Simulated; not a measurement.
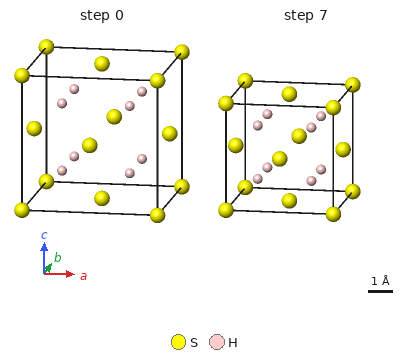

The structure of solid H2S (a generated structure, set up in Fm-3m) before (left) and after (right) a relaxation, at one scale.

A ball-and-stick model of the conventional cell (4 times the calculation's cell), seen slightly off an axis. Lengths and directions refer to the drawn axes.

Level of theory: DFT, PAW plane waves, r2SCAN.

Input file:
```yaml
crystal:
  lattice:
    - [0.0, 2.901299, 2.901299]
    - [2.901299, 0.0, 2.901299]
    - [2.901299, 2.901299, 0.0]
  atoms:
    - { symbol: S, position: [0.0, 0.0, 0.0] }
    - { symbol: H, position: [0.25, 0.25, 0.25] }
    - { symbol: H, position: [0.75, 0.75, 0.75] }
  symmetry: { tolerance: 0.0003 }
kpoints:
  mp_grid: { grid: [5, 5, 5], shift: [0, 0, 0] }
magnetization:
  spin_polarized: false
scf:
  occupations: { method: fermi_dirac, width: 0.073 }
hamiltonian:
  pseudopotentials: { kind: paw }
  xc: r2scan
basis:
  ecutwfc: 500
output:
  forces: true
  stress: true
  eigenvalues: true
  write_density: true
  write_potential: true
  elf: true
  volumetric_format: npy
relax:
  max_steps: 40
  cell: {}
```

Run as
```bash
dft run input.yaml --threads 1 --pin off --max-ram 2560MiB --backend cpu --events-out ev --progress --plain --runs-dir out
```

> Describe what moved and what it gained.

After 6 accepted moves (7 points after the start) the energy has fallen by 729 meV per atom. All forces vanish by symmetry, so only the cell relaxes. The pressure goes from −16.10 to −0.02 GPa. The SCF was repeated once at an unchanged geometry on a basis and grid sized afresh for the cell, which shifted the energy by 0.5 meV per atom at most. The atoms keep their places relative to the cell (all moves are under 0.005 Å). Cell: a = b = c 5.803 → 4.599 Å (−20.7 %). Volume −50.2 %. The space group stays Fm-3m (No. 225).

The run behind this (3 atoms in its input) took 13 s on one thread of Intel Xeon Platinum 8488C (Sapphire Rapids), with a peak memory of 0.53 GiB. The host was shared with other jobs. The program was a development build.
